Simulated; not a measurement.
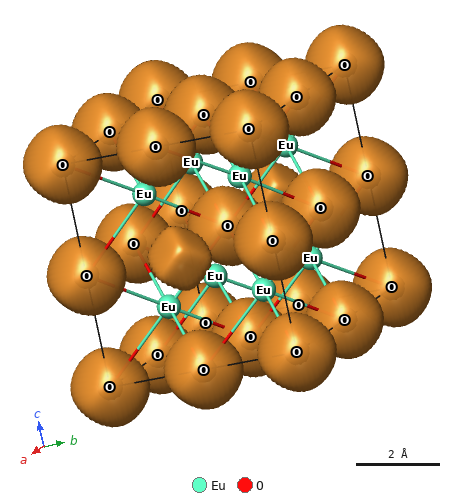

Figure. Eu8O7 (cell with a defect). Isosurface of the ELF at 0.65 (orange), seen slightly off an axis. Only the valence region is drawn (cores and ρ < 0.01 e/Å³ removed). Sticks mark near contacts.

Built by placing these elements on a known structure type; Hubbard U of 6 eV on Eu f only; spin-polarised.

All numbers below come from DFT PBE+U, scalar-relativistic, plane waves, PAW.

Core electrons are frozen (PAW), and the valence fields are smoothed inside the atomic spheres.

Input

```
crystal:
  lattice:
    - [0.0, 5.1755601452, 5.1755601452]
    - [5.1755601452, 0.0, 5.1755601452]
    - [5.1755601452, 5.1755601452, 0.0]
  atoms:
    - { symbol: Eu, position: [0.244606272, 0.2527413748, 0.2535960862], spin: 7.44 }
    - { symbol: Eu, position: [0.2510631422, 0.2518463188, 0.7495110044], spin: 7.44 }
    - { symbol: Eu, position: [0.2498765566, 0.7490685817, 0.2497813772], spin: 7.44 }
    - { symbol: Eu, position: [0.25, 0.75, 0.75], spin: 7.44 }
    - { symbol: Eu, position: [0.75, 0.25, 0.25], spin: 7.44 }
    - { symbol: Eu, position: [0.7544931078, 0.2468647322, 0.7536737322], spin: 7.44 }
    - { symbol: Eu, position: [0.7444976101, 0.7490178915, 0.252315515], spin: 7.44 }
    - { symbol: Eu, position: [0.7479907127, 0.7537109963, 0.7458715197], spin: 7.44 }
    - { symbol: O, position: [0.0, 0.5, 0.0] }
    - { symbol: O, position: [0.0, 0.0, 0.5] }
    - { symbol: O, position: [0.0, 0.0, 0.0] }
    - { symbol: O, position: [0.5, 0.5, 0.5] }
    - { symbol: O, position: [0.5, 0.5, 0.0] }
    - { symbol: O, position: [0.5, 0.0, 0.5] }
    - { symbol: O, position: [0.5, 0.0, 0.0] }
  host:
    lattice:
      - [0.0, 2.5877800726, 2.5877800726]
      - [2.5877800726, 0.0, 2.5877800726]
      - [2.5877800726, 2.5877800726, 0.0]
    atoms:
      - { symbol: Eu, position: [0.5, 0.5, 0.5] }
      - { symbol: O, position: [0.0, 0.0, 0.0] }
basis:
  ecutwfc: 420
  xc_grid: 2
kpoints:
  mp_grid: { grid: [3, 3, 3], shift: [0.0, 0.0, 0.0] }
hamiltonian:
  xc: pbe
  hubbard: { sites: [{ species: Eu, l: f, u_eff: 6.0 }] }
scf:
  occupations: { method: gaussian, width: 0.02 }
  lower_state_search: "off"
output:
  forces: true
  stress: false
  eigenvalues: true
  populations: true
  charged_corrections: { defect_position: [0.0, 0.5, 0.5] }
  write_density: true
  write_potential: true
  elf: true
  volumetric_format: npy
magnetization:
  spin_polarized: true
relax:
  adjacent_minimum: "off"
  f_tol: 0.03
  max_steps: 40
```

Command:

```sh
dft run input.yaml --threads 8 --pin off --max-ram 14336MiB --backend cpu --events-out ev --progress --plain --runs-dir out
```

The fields are those of the run's last geometry, not of the input's.

### Where are the electrons localised?

The surface consists of seven regions wrapped around O (the valence shell of each) and one pocket between the atoms, centred on no nucleus (multi-centre or interstitial), counted in one cell of 15 atoms. Regions shared between cells count once.

Values along the shortest contacts:
Eu–O (2.54 Å): the ELF is about 0.10 at the midpoint; no localised pair shows between them. Eu–O (2.59 Å): the ELF is about 0.10 at the midpoint (no shared electron pair shows on this line).

Run time: the PBE+U relaxation behind this (15 atoms in its input) needed 67 s (wall time) on 8 threads of Intel Xeon 6975P-C (Granite Rapids), with a peak memory of 2.5 GiB. The machine was shared, so the time is rough. The program was a development build.
